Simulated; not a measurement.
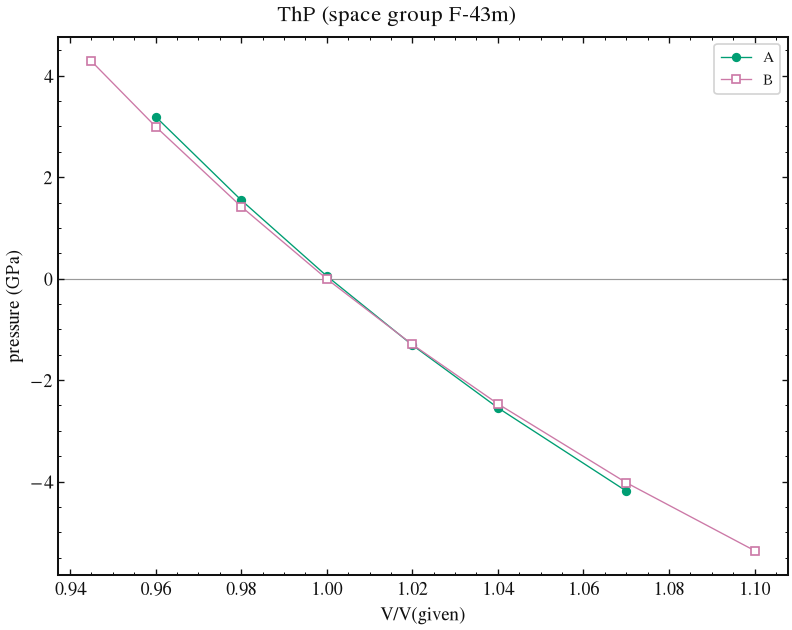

The plot gives the computed pressure against V/V(given), with one curve for each functional, for ThP (space group F-43m). The labels are replaced by letters. In alphabetical order the cases are: PBE; r2SCAN.

Method: plane-wave density functional theory, PAW datasets, Gaussian smearing 0.05 eV: equation of state, the given cell scaled in volume with shape and atoms relaxed at each volume (as far as symmetry leaves them free); third-order Birch-Murnaghan fit. All runs: no spin polarisation.

- PAW set: soft_2
- k mesh: 10×10×10

Which letter stands for which functional?

A: r2SCAN; B: PBE.

Cost: 14 of the runs behind this needed 2.4 to 68 s of wall time each (median 8.7 s), on 2 threads of Arm Neoverse V1 (where recorded). Some shared hosts; development build.
